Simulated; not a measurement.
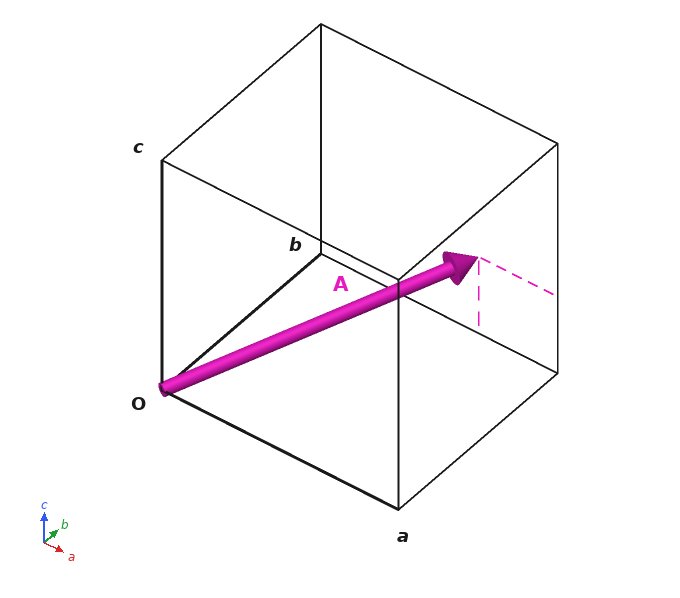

For Ti, the input geometry of an electronic-structure calculation (not necessarily at equilibrium); the starting structure was generated, so it need not be a known form of this composition: the arrow starts at a corner of the unit cell and ends on its surface; where a tip isn't a corner, dashed lines run from it parallel to the axes. Symmetry computed with spglib at a tolerance of 0.002 Å; standard conventional cell.

a = 4.454 Å, b = 4.454 Å, c = 2.770 Å, α = 90.00°, β = 90.00°, γ = 120.00°.

### Index the direction.

Arrow A runs from (0, 0, 0) to (2/3, 1, 1/3), so [2 3 1], in four indices [1 4 −5 3].

### How long is the vector ua + vb + wc?

12.105 Å.

### In No. 191, P6/mmm, how many directions are equivalent to A (Laue class 6/mmm, both senses counted)?

24.

Time and hardware: the run behind this (3 atoms in its input) took 3.1 s on 2 threads (processor not recorded). The program was a development build.
